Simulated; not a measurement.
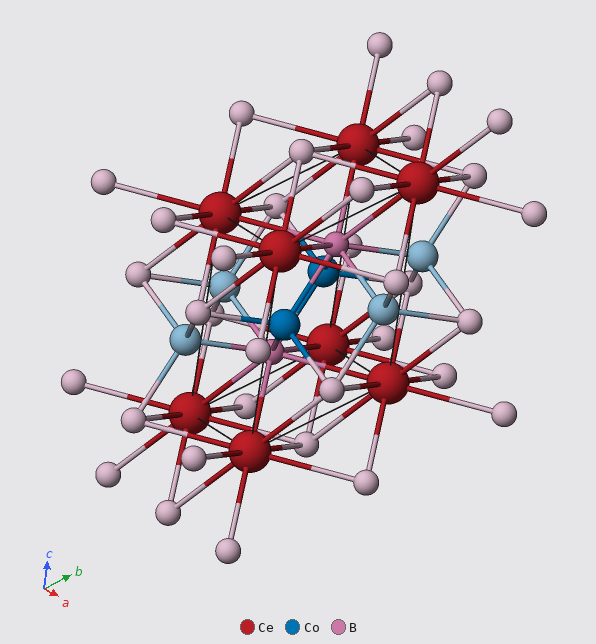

The crystal in a ball-and-stick representation, seen slightly off an axis. Atoms at the boundary of the simulation cell (the box) are drawn once for each face, edge or corner they touch. Atoms of adjacent cells appear where they bond to atoms in the box, in fainter colours.

```
CELL_PARAMETERS angstrom
0.00000 3.60935 0.00000
3.60935 0.00000 0.00000
1.80468 1.80468 -4.82384
ATOMIC_POSITIONS crystal
Ce 0.00000 0.00000 0.00000
Co 0.75000 0.25000 0.50000
Co 0.25000 0.75000 0.50000
B 0.37500 0.37500 0.25000
B 0.62500 0.62500 0.75000
```

Computed with an electronic-structure code, DFT, PAW plane waves, PBE. Settings: wavefunction cutoff 420 eV, a 6×6×6 k-point grid, Fermi-Dirac smearing of 0.1 eV, no spin polarisation (a spin-restricted run, not always the ground state). The pressure of the cell is -11 GPa.

### What does a Bader analysis give?

Ce +1.46 e; Co -0.07 e; B -0.66 e.

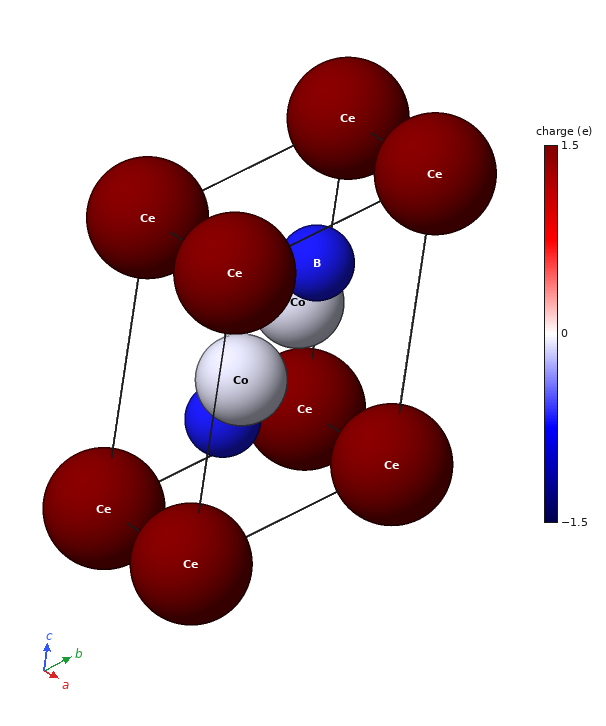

The atoms coloured by those charges.

The model is a generated cell, made by putting these elements into a known structure type (the compound may or may not exist in this form); its atoms and cell weren't optimised. A calculation with the program used it as input.

At this level of theory the cell isn't at rest (stretched, at -11 GPa and force components up to 1.7 eV/Å), so its distances can differ from those at equilibrium, the more so the softer the solid.

Timing: the run behind this (5 atoms in its input) took 37 s (wall time) on one thread (processor not recorded). The program was a development build.
